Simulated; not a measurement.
# Two runs on SiC

System: SiC (P6₃/mmc, 4 atoms in the cell).
Method of run 1: DFT, PBE, plane waves, PAW, no spin polarisation.

The structure was built on a prototype by a generator. The geometry comes from this level: r2SCAN. Text and figures count atoms from 1; the logs count them from 0 in places.

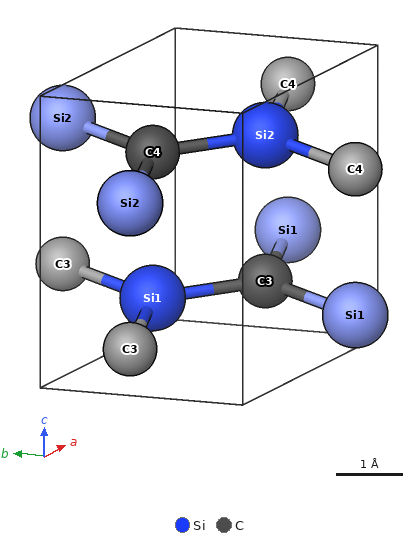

Fig. 1: The structure (ball-and-stick view of the cell of the calculation, seen at an oblique angle; neighbours outside the cell are drawn fainter; atoms are numbered from 1 in the order of the input). Near neighbours in the crystal (not all of them lie inside the picture): Si has 3 C at 1.81 Å; C has 3 Si at 1.81 Å.

**The input, run 1**
```yaml
crystal:
  lattice:
    - [3.13733453, 0.0, 0.0]
    - [-1.568667265, 2.7170114032, 0.0]
    - [0.0, 0.0, 4.9327234312]
  atoms:
    - { symbol: Si, position: [0.3333333333, 0.6666666667, 0.25] }
    - { symbol: Si, position: [0.6666666667, 0.3333333333, 0.75] }
    - { symbol: C, position: [0.6666666667, 0.3333333333, 0.25] }
    - { symbol: C, position: [0.3333333333, 0.6666666667, 0.75] }
kpoints:
  mp_grid: { grid: [12, 12, 6] }
  band_path:
    path:
      - [0.0, 0.0, 0.0]
      - [0.5, 0.0, 0.0]
      - [0.3333333333, 0.3333333333, 0.0]
      - [0.0, 0.0, 0.5]
      - [0.5, 0.0, 0.5]
      - [0.3333333333, 0.3333333333, 0.5]
    npoints: 1
hamiltonian:
  xc: pbe
scf:
  occupations: { method: fermi_dirac, width: 0.02 }
  n_extra_bands: 5
output:
  forces: true
  stress: true
  eigenvalues: true
```

Command:
```bash
dft run input.yaml --threads 2 --pin off --max-ram 2764MiB --backend cpu --events-out ev --progress --plain --runs-dir out
```

Hardware: 2 threads of Arm Neoverse V1, 24 GiB of memory available, shared host.

**Output, shortened to warnings, some set-up lines, iterations and results (run 1)**
```
Basis set: ecut = 420 eV, 833 PW (Γ), exchange–correlation on 48×48×72 points (8 copies of the dense FFT grid, shifted against one another)
Symmetry: 24 space group operations
k-points: 76 of 864
Initial density: superposition of atomic densities (neutral atoms: chi_scale 0, normalization atom), corrected by the library's trained network
[...]
SCF iter   1: F=—  HF=-1772.497207 eV  |F-HF|=—  |Δ(HF+E_count)|=         —  Δρ=4.14e-3  dr2=6.94e-3  ethr=1.77e-3  ⟨swp⟩=6.0  Hψ=6894  notcnv=0
SCF iter   2: F=—  HF=-1772.496353 eV  |F-HF|=—  |Δ(HF+E_count)|=   8.54e-4  Δρ=1.38e-3  dr2=5.77e-4  ethr=4.34e-5  ⟨swp⟩=2.7  Hψ=2431  notcnv=0  defer=71
SCF iter   3: F=—  HF=-1772.496510 eV  |F-HF|=—  |Δ(HF+E_count)|=   1.57e-4  Δρ=3.05e-4  dr2=1.61e-5  ethr=3.61e-6  ⟨swp⟩=2.6  Hψ=1546  notcnv=0  defer=71
SCF iter   4: F=—  HF=-1772.496579 eV  |F-HF|=—  |Δ(HF+E_count)|=   6.92e-5  Δρ=2.15e-5  dr2=1.22e-7  ethr=1.00e-7  ⟨swp⟩=2.2  Hψ=1475  notcnv=0  defer=71
SCF iter   5: F=-1772.496579 eV  HF=-1772.496579 eV  |F-HF|=6.33e-9  |Δ(HF+E_count)|=   1.75e-7  Δρ=4.55e-6  dr2=4.19e-9  ethr=7.65e-10  ⟨swp⟩=2.1  Hψ=1519  notcnv=0  defer=71
SCF iter   6: F=-1772.496579 eV  HF=-1772.496579 eV  |F-HF|=2.25e-11  |Δ(HF+E_count)|=   7.35e-9  Δρ=2.50e-7  dr2=1.82e-11  ethr=2.62e-11  ⟨swp⟩=4.7  Hψ=4295  notcnv=0
SCF 1 converged in 6 iterations: F = -1772.496579 eV  dr2 = 1.82e-11
NSCF: frozen V_eff on 6 k-points
SCF converged after 6 iterations
Free energy (F): -1772.496579 eV
Harris-Foulkes:  -1772.496579 eV  (|F-HF|=2.25e-11)
Internal energy: -1772.496343 eV  (E = F + TS)
E sigma→0 (E₀):  -1772.496461 eV
Entropy (-TS):   -0.000236 eV (-0.059 meV/atom)
Fermi energy:    11.580315 eV
--- Per-component energies (eV) ---
  E_band       = 55.268671
  E_kinetic    = 271.242621
  E_local      = -216.121160  (includes V_loc(G=0)·N_el)
  E_nonlocal   = 103.371442
  E_hartree    = 66.614792
  E_xc         = -210.624090
  E_vxc        = -218.227624  (∫ρ·V_xc dr)
  E_paw        = -1223.922690  (= ΣΔE_a)
  E_vpaw       = -18.226201  (= ΣTr[D̂ρ^β])
  E_aug_tail   = 0.000025  (compensation charges beyond the density's cutoff)
  E_ewald      = -563.057283
  E_smearing   = -0.000236  (= −TS)
  E_closure    = 0.000000  (closes the sum)
  Σ components = -1772.496579   (vs F -1772.496579, Δ=0.00e0)
--- Forces (eV/Å), atoms counted from 1 ---
  atom   1  Si     0.00000000     0.00000000    -0.00000000
  atom   2  Si     0.00000000    -0.00000000     0.00000000
  atom   3  C     -0.00000000    -0.00000000    -0.00000000
  atom   4  C     -0.00000000     0.00000000     0.00000000
  max |Σ_I F_I| component: 1.34e-16 eV/Å
--- Stress (GPa, compression-positive) ---
        5.283242       0.000000       0.000000
        0.000000       5.283242      -0.000000
        0.000000      -0.000000       0.966332
  P = ⅓ Tr σ = 3.8443 GPa (38.443 kbar)
```

The input of run 2 differs as follows (lines with − go, lines with + come):
```diff
-  mp_grid: { grid: [12, 12, 6] }
+  mp_grid: { grid: [6, 6, 2] }
+basis:
+  ecutwfc: 260
```

Predict how the results change.

The free energy of run 2 is 212.0 meV per atom higher, the joint effect of these numerical settings. The pressure goes from 3.84 to 6.13 GPa. The number of SCF iterations is the same. The irreducible k-points go from 76 to 14. The plane waves at Γ go from 833 to 391.

**Output, shortened to warnings, some set-up lines, iterations and results (run 2)**
```
Warning: basis.ecutwfc = 260 eV is below the records' recommended 420 eV, and the density's cutoff is lower with it unless basis.ecutrho_ratio is high enough to keep the records' density cutoff: compare with a run at a higher cutoff
Basis set: ecut = 260 eV, 391 PW (Γ), exchange–correlation on 36×36×54 points (8 copies of the dense FFT grid, shifted against one another)
Symmetry: 24 space group operations
k-points: 14 of 72
Initial density: superposition of atomic densities (neutral atoms: chi_scale 0, normalization atom), corrected by the library's trained network
[...]
SCF iter   1: F=—  HF=-1771.640461 eV  |F-HF|=—  |Δ(HF+E_count)|=         —  Δρ=1.39e-2  dr2=2.34e-2  ethr=1.77e-3  ⟨swp⟩=5.9  Hψ=1218  notcnv=0
SCF iter   2: F=—  HF=-1771.645255 eV  |F-HF|=—  |Δ(HF+E_count)|=   4.79e-3  Δρ=6.39e-3  dr2=3.53e-3  ethr=1.46e-4  ⟨swp⟩=2.8  Hψ=418  notcnv=0  defer=12
SCF iter   3: F=—  HF=-1771.648245 eV  |F-HF|=—  |Δ(HF+E_count)|=   2.99e-3  Δρ=9.89e-4  dr2=7.14e-5  ethr=2.21e-5  ⟨swp⟩=3.0  Hψ=337  notcnv=0  defer=13
SCF iter   4: F=—  HF=-1771.648698 eV  |F-HF|=—  |Δ(HF+E_count)|=   4.53e-4  Δρ=9.50e-5  dr2=1.11e-6  ethr=4.47e-7  ⟨swp⟩=2.0  Hψ=281  notcnv=0  defer=13
SCF iter   5: F=-1771.648700 eV  HF=-1771.648700 eV  |F-HF|=2.07e-9  |Δ(HF+E_count)|=   1.55e-6  Δρ=6.31e-6  dr2=1.57e-8  ethr=6.97e-9  ⟨swp⟩=2.4  Hψ=279  notcnv=0  defer=13
SCF iter   6: F=-1771.648700 eV  HF=-1771.648700 eV  |F-HF|=5.53e-11  |Δ(HF+E_count)|=   3.50e-9  Δρ=7.07e-7  dr2=1.71e-10  ethr=9.79e-11  ⟨swp⟩=5.4  Hψ=842  notcnv=0
SCF 1 converged in 6 iterations: F = -1771.648700 eV  dr2 = 1.71e-10
NSCF: frozen V_eff on 6 k-points
SCF converged after 6 iterations
Free energy (F): -1771.648700 eV
Harris-Foulkes:  -1771.648700 eV  (|F-HF|=5.53e-11)
Internal energy: -1771.647638 eV  (E = F + TS)
E sigma→0 (E₀):  -1771.648169 eV
Entropy (-TS):   -0.001062 eV (-0.265 meV/atom)
Fermi energy:    11.522786 eV
--- Per-component energies (eV) ---
  E_band       = 55.259695
  E_kinetic    = 272.157864
  E_local      = -212.761129  (includes V_loc(G=0)·N_el)
  E_nonlocal   = 100.415338
  E_hartree    = 65.786236
  E_xc         = -211.359866
  E_vxc        = -219.178841  (∫ρ·V_xc dr)
  E_paw        = -1222.829222  (= ΣΔE_a)
  E_vpaw       = -16.946546  (= ΣTr[D̂ρ^β])
  E_aug_tail   = 0.000423  (compensation charges beyond the density's cutoff)
  E_ewald      = -563.057283
  E_smearing   = -0.001062  (= −TS)
  E_closure    = 0.000000  (closes the sum)
  Σ components = -1771.648700   (vs F -1771.648700, Δ=0.00e0)
--- Forces (eV/Å), atoms counted from 1 ---
  atom   1  Si     0.00000000     0.00000000    -0.00000000
  atom   2  Si     0.00000000    -0.00000000     0.00000000
  atom   3  C     -0.00000000     0.00000000     0.00000000
  atom   4  C     -0.00000000     0.00000000    -0.00000000
  max |Σ_I F_I| component: 9.25e-18 eV/Å
--- Stress (GPa, compression-positive) ---
        8.362320      -0.000000       0.000000
        0.000000       8.362320      -0.000000
        0.000000      -0.000000       1.666493
  P = ⅓ Tr σ = 6.1304 GPa (61.304 kbar)
```

**The two runs side by side**

```tsv
quantity	run 1	run 2
outcome	converged	converged
free energy per atom (eV)	−443.1241	−442.9122
gap on the mesh (eV)	0.00	0.00
pressure (GPa)	3.84	6.13
largest force (eV/Å)	0.000	0.000
SCF iterations	6	6
irreducible k-points	76	14
plane waves at Γ	833	391
```

For run 2: Warnings: the cutoff is below the recommended one. The k-point mesh may be coarse for a cell of this size, so the results may not be converged.

Run times: of two timed runs behind this (PBE single point; inputs of 4 atoms), the shorter needed 0.42 s of wall time and the longer 1.8 s, on 2 threads of Arm Neoverse V1. The machines were shared with other jobs. The program was a development build.
